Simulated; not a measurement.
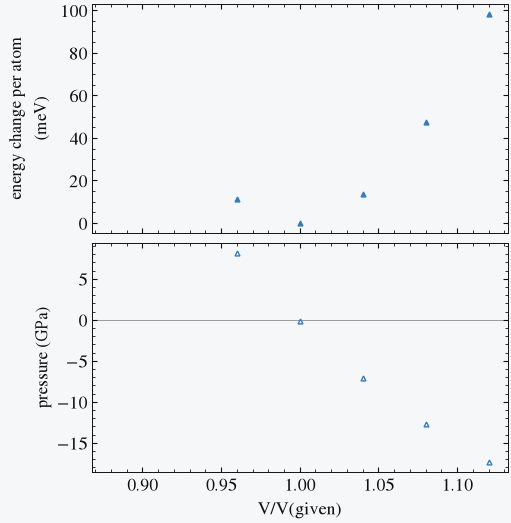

The figure shows the energy change per atom and pressure against V/V(given) for V, space group P6/mmm (No. 191).

Cell as given: a = 4.402 Å, b = 4.402 Å, c = 2.352 Å, α = 90.00°, β = 90.00°, γ = 120.00°; 3 atoms.

Computed with an electronic-structure code: plane-wave DFT, scalar-relativistic PAW made under PBE with cores redone for the functional, no dispersion; the given relaxed cell is scaled uniformly, energy at zero smearing counts from the unscaled cell, pressure at the given Fermi-Dirac smearing is positive in compression. Level: PBEsol, no spin polarisation.

wave cutoff 420 eV; smearing width 0.1 eV; k mesh 9×9×15.

V(given) is 13.16 Å³/atom.

The points at V/V(given) 0.88 and 0.92 are left out of the plot. What values does the calculation give there?

```tsv
V/V(given)	energy change per atom (meV)	pressure (GPa)
0.88	131	30.59
0.92	53	18.26
```

Cost: 7 timed runs behind this (PBEsol equation of state; inputs of 3 atoms) took 1 to 1.3 s of wall time each (median 1.1 s), on 2 threads (processor not recorded). The program was a development build.
